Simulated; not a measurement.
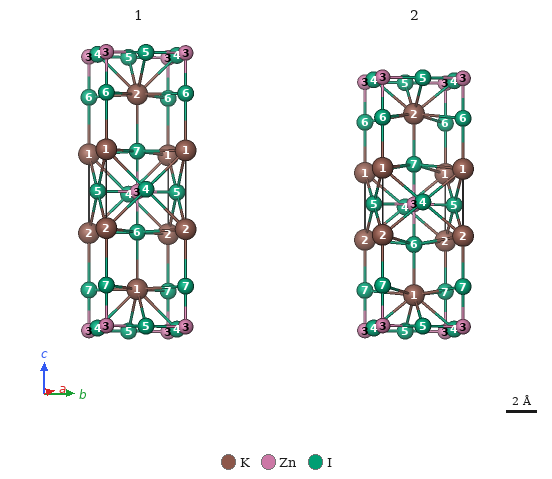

Two geometries of solid K$_{2}$ZnI$_{4}$ (built on the K2MgH4-139 type type), drawn at one scale. One is the start of a relaxation, the other its converged end. A ball-and-stick model of the conventional cell (2 times the calculation's cell), seen from a free direction. Lengths and directions refer to the drawn axes.

All numbers below come from an electronic-structure code, DFT, PBEsol, plane waves, PAW. Settings: plane-wave cutoff 420 eV; k-point mesh 6 × 6 × 6; occupations fermi dirac; smearing width 0.03 eV; no spin polarisation; cell and atoms relaxed; force threshold 0.01 eV/Å; at most 120 steps.

**Which one is relaxed?**

Structure 2 is the relaxed one. The largest moves relative to the cell, 0.23 Å, are those of I6 and I7. I6 goes along −c. By element the largest moves are I 0.23 Å, K 0.15 Å. Zn stays in place. The drawn cell changes as follows: a = b 5.578 → 5.661 Å (+1.5 %), c 18.857 → 17.107 Å (−9.3 %); the volume changes by −6.6 %. Near-neighbour distances that change, for instance: K1–I6 3.923 → 3.483 Å, K1–I4 3.892 → 3.653 Å, K1–I7 3.945 → 4.028 Å, Zn3–I4 2.789 → 2.830 Å. Bond angles that change, for instance: K1–I7–K1 177.7° → 167.1°, K1–I5–K1 91.6° → 101.6°, K1–I5–K2 88.4° → 78.4°. The space group stays I4/mmm (No. 139). The energy falls by 0.203 eV per cell of the calculation in 6 accepted moves (7 points after the start). The largest force component goes from 0.36 to 0.0093 eV/Å. Pressure: −0.34 GPa at the start and 0.02 GPa at the end. At 1 point the geometry stayed and the basis and grid were re-selected for the new cell (energy shift of 1.9 meV per cell of the calculation at most each time). The run took 62 s on 4 threads of Arm Neoverse V2, on a shared host, peak memory 1 GiB.
